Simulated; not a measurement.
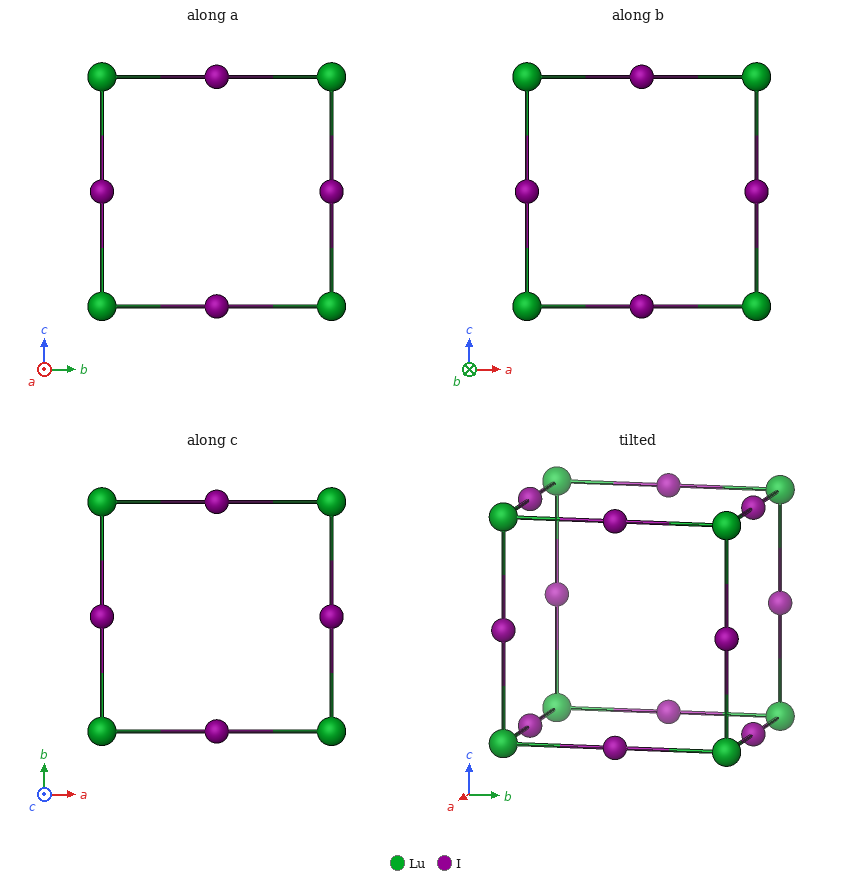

Crystal structure, ball-and-stick style, seen along the a axis, along the b axis, along the c axis and slightly off an axis. Lines trace the edges of the conventional unit cell.

Lattice parameters: a = 6.1220 Å, b = 6.1220 Å, c = 6.1220 Å, α = 90.000°, β = 90.000°, γ = 90.000°.

Q: Reconstruct the structure as a CIF with its space group and independent sites.

A:
```cif
data_structure
_symmetry_space_group_name_H-M 'P m -3 m'
_symmetry_Int_Tables_number 221
_cell_length_a 6.1220
_cell_length_b 6.1220
_cell_length_c 6.1220
_cell_angle_alpha 90.000
_cell_angle_beta 90.000
_cell_angle_gamma 90.000
_cell_volume 229.45
loop_
_atom_site_label
_atom_site_type_symbol
_atom_site_symmetry_multiplicity
_atom_site_Wyckoff_symbol
_atom_site_fract_x
_atom_site_fract_y
_atom_site_fract_z
_atom_site_occupancy
Lu1 Lu 1 a 0.0000 0.0000 0.0000 1
I1 I 3 d 0.5000 0.0000 0.0000 1
```

Provenance: a structure type filled with these elements by a generator (whether the compound takes this form wasn't checked). Earlier steps of the study, as a rule a relaxation of our own, may have changed the cell and positions, so they can lie some per cent off the listed ones. It was run through an electronic-structure code as a DFT input.

The PBE single point behind this (4 atoms in its input) needed 8 s on 2 threads of Arm Neoverse V1, with a peak memory of 0.55 GiB. Command: `dft run input.yaml --threads 2 --pin off --max-ram 2662MiB --backend cpu --events-out ev --progress --plain --runs-dir out`. The host was shared with other jobs. The program was a development build.
